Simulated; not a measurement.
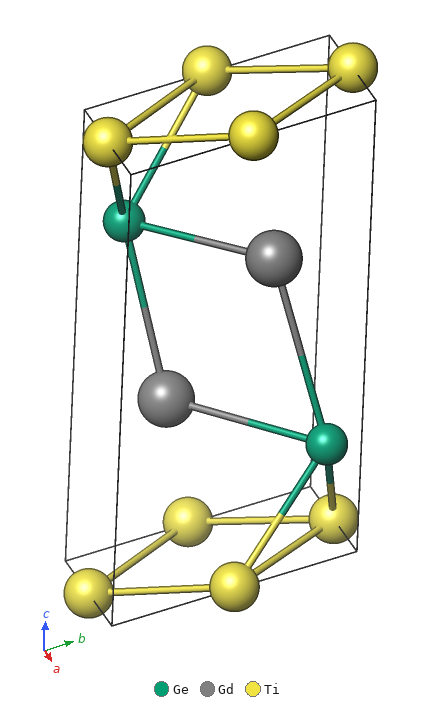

We look at a ball-and-stick model of the crystal slightly off an axis. Thin lines show the simulation cell, with boundary atoms drawn in all their periodic places.

```cif
data_structure
_symmetry_space_group_name_H-M 'P 1'
_symmetry_Int_Tables_number 1
_cell_length_a 3.9821
_cell_length_b 4.2420
_cell_length_c 8.3166
_cell_angle_alpha 76.626
_cell_angle_beta 78.648
_cell_angle_gamma 91.317
_cell_volume 133.66
loop_
_atom_site_label
_atom_site_type_symbol
_atom_site_fract_x
_atom_site_fract_y
_atom_site_fract_z
_atom_site_occupancy
Ge1 Ge 0.12751 0.15750 0.74580 1
Ge2 Ge 0.88851 0.87936 0.24156 1
Gd1 Gd 0.31731 0.32391 0.35148 1
Gd2 Gd 0.66515 0.67421 0.65480 1
Ti1 Ti 0.51474 0.99753 0.00294 1
Ti2 Ti 0.99428 0.50124 0.00314 1
```

The numbers come from DFT, PAW plane waves, PBE, using wavefunction cutoff 420 eV, k-point mesh 5×5×3, cold smearing of 0.25 eV, collinear spins.

Predict the magnetic state of this cell.

Answer. In the lowest state found: ferromagnetic (within this cell). Site moments: 2 Gd +7.2 μB and 2 Ti +0.7 to +0.9 μB. The net spin moment of the whole cell is 17.5 μB, including what lies between the atoms and on sites without an arrow.

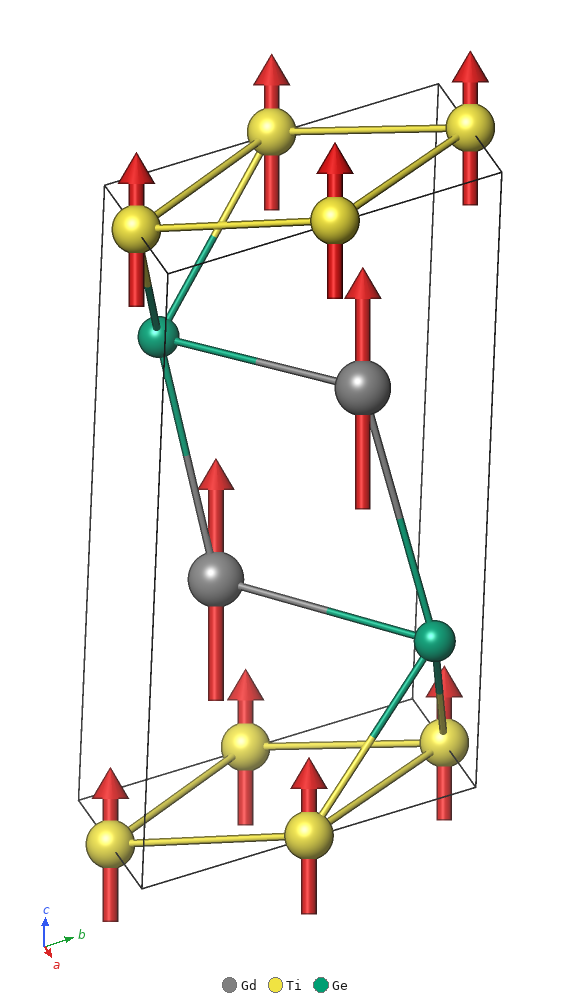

Arrows are the site magnetic moments above 0.25 μB; longer means larger, and red and blue are up and down (without spin-orbit coupling the axis itself is arbitrary).

Provenance: a known structure type with the cell strained and the atoms shaken on purpose; not relaxed. A calculation with the program used it as input.

At this level of theory the cell isn't at rest (force components up to 0.8 eV/Å), so its distances can differ from those at equilibrium, the more so the softer the solid, and its magnetic state may change on relaxation.

The run behind this (6 atoms in its input) took 49 s of wall time on one thread (processor not recorded). The program was a development build.
